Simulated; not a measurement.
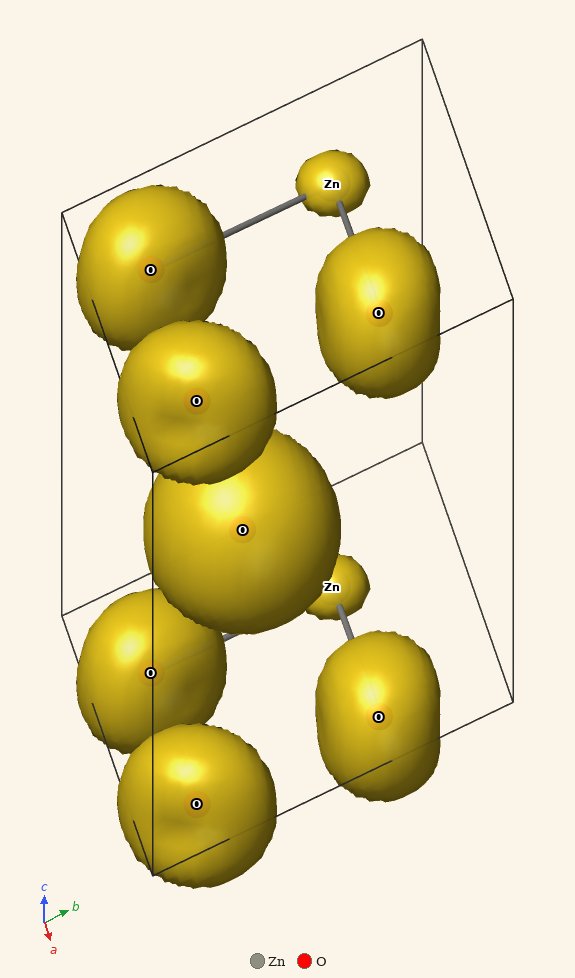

*ZnO$_{4}$. Isosurface of the spin density (up minus down) at +0.1 e/Å³ (yellow), seen at an oblique angle. Sticks mark near contacts.*

Space group P-6m2; a structure generated by program, which may or may not match a known phase; spin-polarised.

Theory: DFT PBE, scalar-relativistic, plane waves, PAW.

```
Zn O
1.0
     4.20052    0.00000    0.00000
    -2.10026    3.63775    0.00000
     0.00000    0.00000    4.26559
Zn O
1 4
Direct
  0.33333 0.66667 0.00000
  0.66667 0.33333 0.50000
  0.83525 0.16475 0.00000
  0.83525 0.67051 0.00000
  0.32949 0.16475 0.00000
```

> Describe the spin distribution.

The largest spin moments sit on O: +1.7 μB and +0.5 μB (×3) in one cell of 5 atoms: parallel main moments (a ferromagnetic arrangement) in this solution. The cell of the calculation (5 atoms) carries 3.3 μB of net spin moment.

Timing: the PBE cell relaxation behind this (5 atoms in its input) needed 11 min of wall time on one thread of AMD EPYC (Zen 3), with a peak memory of 0.63 GiB. The host was shared with other jobs. The program was a development build.
